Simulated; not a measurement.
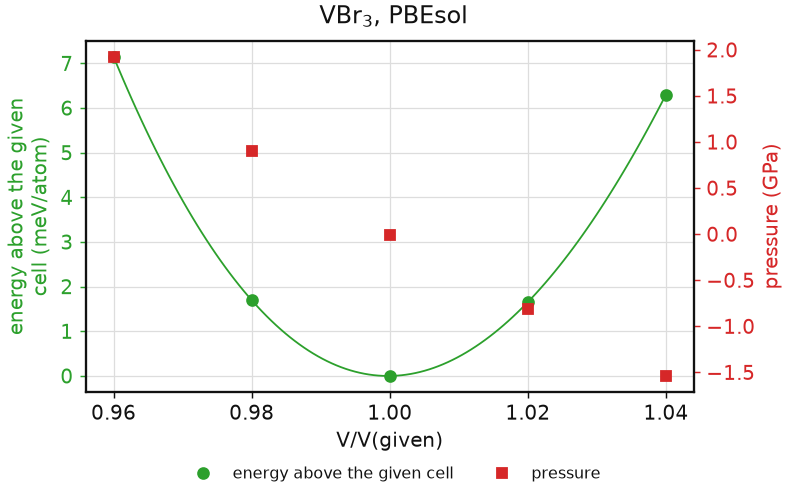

The picture above shows the energy above the given cell and pressure against V/V(given) for VBr₃, space group Pm-3m (No. 221) (cell built by us, not taken from a database).

The given structure:
```xyz
4
Lattice="4.9954 0.0000 0.0000 0.0000 4.9954 0.0000 0.0000 0.0000 4.9954" Properties=species:S:1:pos:R:3 pbc="T T T"
V     0.0000    0.0000    0.0000
Br    2.4977    0.0000    0.0000
Br    0.0000    0.0000    2.4977
Br    0.0000    2.4977    0.0000
```

How it was computed, with an electronic-structure code: plane-wave density functional theory, PAW datasets, Gaussian smearing 0.05 eV: equation of state, the given cell scaled in volume with shape and atoms relaxed at each volume (as far as symmetry leaves them free); third-order Birch-Murnaghan fit. Level: PBEsol, collinear spin. The state reached is ferromagnetic.

| setting | value |
| --- | --- |
| PAW set | soft_2 |
| wave cutoff | 420 eV |
| k mesh | 6×6×6 |
| symmetry use | detected |

V(given) is 31.16 Å³/atom.

Q: What equilibrium volume and bulk modulus follow from the curve?

A: A third-order Birch–Murnaghan fit gives V0 = 31.16 Å³/atom, B0 = 43.1 GPa and B′ = 4.7.

Q: What does the pressure do across the range?

A: It falls from 1.926 GPa at V/V(given) 0.96 to −1.539 GPa at 1.04, and changes sign near 1.00.

Q: Is there a gap?

A: No, the levels on the k mesh show a metal at every point.

Run times: 5 of the runs behind this (inputs of 4 atoms) took 5.6 to 16 s of wall time each (median 6.1 s), on 4 threads (processor not recorded). The program was a development build.
